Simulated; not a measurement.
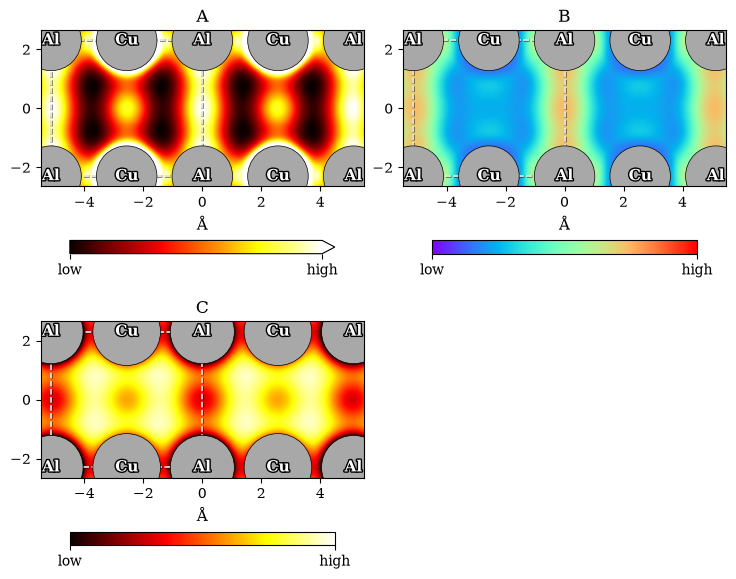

AlCu: 3 fields on the (110) plane of the conventional cell, with unlabelled colour scales. Grey discs cover the atomic cores.

Space group P6/mmm; a structure generated by program, which may or may not match a known phase; computed without spin polarisation.

All numbers below come from DFT PBE, scalar-relativistic, plane waves, PAW.

Question: Match the panels to the quantities (electron localisation function, electrostatic potential energy of an electron and valence pseudo-density).

Answer: Panel A: valence pseudo-density. Panel B: electron localisation function. Panel C: electrostatic potential energy of an electron (low next to the atoms, rising into the space between them). From the grid: Al–Cu (2.56 Å): ρ at the midpoint is about 0.24 e/Å³; the ELF peaks at about 0.60 between the atoms.

Time and hardware: the PBE cell relaxation behind this (2 atoms in its input) took 29 s of wall time on one thread of Intel Xeon 6975P-C (Granite Rapids), with a peak memory of 0.52 GiB. The host was shared with other jobs. The program was a development build.
